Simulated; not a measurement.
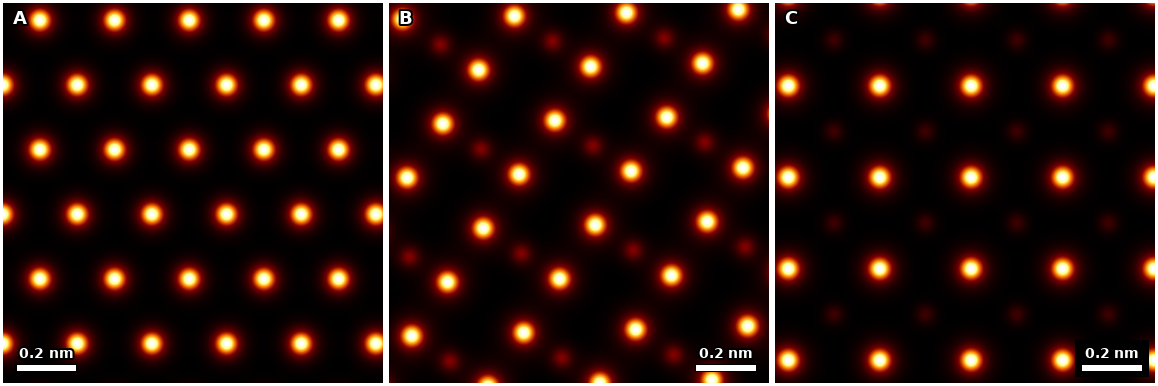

Three views of In₂O (Fm-3m, No. 225) along different zone axes. Computed as the sum of neutral-atom potentials (tabulated electron scattering factors, B = 0.8 Å²) projected along the beam and smoothed by 0.25 Å; brighter is more positive. Structure used: coordinates from a relaxation with DFT PBEsol, scalar-relativistic, plane waves, PAW; the starting structure was generated, so it need not be a known form of this composition.

```yaml
crystal:
  lattice:
    - [6.25690, 0.00000, 0.00000]
    - [0.00000, 6.25690, 0.00000]
    - [0.00000, 0.00000, 6.25690]
  atoms:
    - { symbol: In, position: [0.25000, 0.75000, 0.75000] }
    - { symbol: In, position: [0.25000, 0.25000, 0.75000] }
    - { symbol: O, position: [0.00000, 0.00000, 0.00000] }
    - { symbol: In, position: [0.25000, 0.25000, 0.25000] }
    - { symbol: In, position: [0.25000, 0.75000, 0.25000] }
    - { symbol: O, position: [0.00000, 0.50000, 0.50000] }
    - { symbol: In, position: [0.75000, 0.75000, 0.25000] }
    - { symbol: In, position: [0.75000, 0.25000, 0.25000] }
    - { symbol: O, position: [0.50000, 0.00000, 0.50000] }
    - { symbol: In, position: [0.75000, 0.25000, 0.75000] }
    - { symbol: In, position: [0.75000, 0.75000, 0.75000] }
    - { symbol: O, position: [0.50000, 0.50000, 0.00000] }
```

Match the panels to the zone axes [001], [110] and [111].

Answer. A is [111]: projected cell 2.55 × 2.55 Å, 120°, plane group p6mm. B is [110]: projected cell 3.83 × 3.83 Å, 109°, plane group c2mm. C is [001]: projected cell 3.13 × 3.13 Å, 90°, plane group p4mm.

A run of the PBEsol cell relaxation behind this (3 atoms in its input) took 5.9 s (wall time) on 2 threads of Intel Xeon 6975P-C (Granite Rapids), with a peak memory of 0.45 GiB. Command: `dft run input.yaml --threads 2 --pin off --max-ram 7168MiB --backend cpu --events-out ev --progress --plain --runs-dir out`. The host was shared, and the program was a development build.
